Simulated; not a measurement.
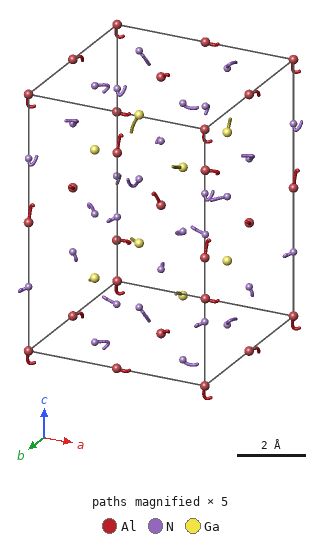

First-principles dynamics of a 32-atom cell of AlGaN₂, 30 fs long. Dots mark each atom's position at evenly spaced times, in the colour of its element; spheres stand at the starting positions. The excursions are magnified 5 times. Seen from a free direction in the simulation cell.

These are results of DFT, PBE, plane waves, PAW, not measurements. Set-up: plane-wave cutoff 420 eV; k-point mesh 2 × 2 × 2; Fermi-Dirac smearing 0.026 eV; Nosé-Hoover thermostat (NVT); set temperature 300 K; time step 1.5 fs.

Question: How do the atoms move?

Answer: Root-mean-square distances from the starting positions over the second half, with the common drift of all atoms taken out: Al 0.08 Å, Ga 0.07 Å, N 0.07 Å. The run lasts only 30 fs, too short to tell vibration from diffusion.

Cost: 2 min on 4 threads of Arm Neoverse N1 (shared host), peak memory 1.3 GiB.
